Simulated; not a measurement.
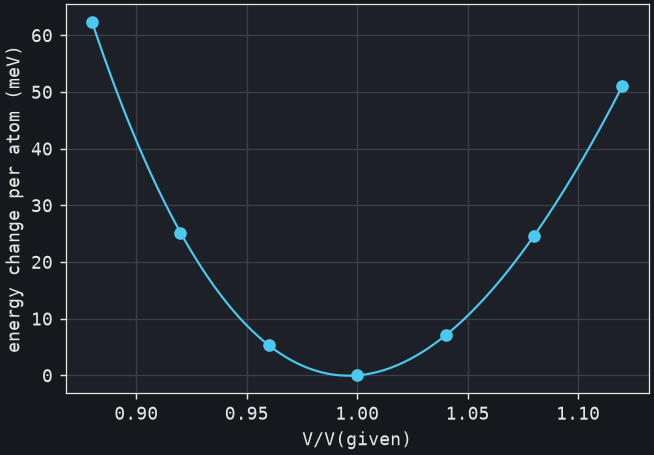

Plotted: energy change per atom against V/V(given).

Method: plane-wave DFT, scalar-relativistic PAW made under PBE with cores redone for the functional, no dispersion; the given relaxed cell is scaled uniformly, energy at zero smearing counts from the unscaled cell, pressure at the given Fermi-Dirac smearing is positive in compression. Level: RPBE, no spin polarisation.

> For which of these solids was it computed?
A. W, Fm-3m (No. 225), 16.7 Å³/atom
B. Hf, Fm-3m (No. 225), 23.2 Å³/atom
C. Y, P6/mmm (No. 191), 33.9 Å³/atom

C, Y: energy change per atom from 0.00 meV to 62.30 meV, V0 33.74 Å³/atom, B0 36.9 GPa. The others give: Hf, energy change per atom from 0 meV to 118 meV, V0 23.2 Å³/atom, B0 96.9 GPa; W, energy change per atom from 0 meV to 245 meV, V0 16.64 Å³/atom, B0 273 GPa.

Cost: 21 timed runs behind this (RPBE equation of state) took 0.86 to 5.3 s of wall time each (median 1.7 s), on 2 threads of Arm Neoverse V1 or Intel Xeon Platinum 8259CL (Skylake/Cascade Lake). The hosts were shared, so the times are rough. The program was a development build.
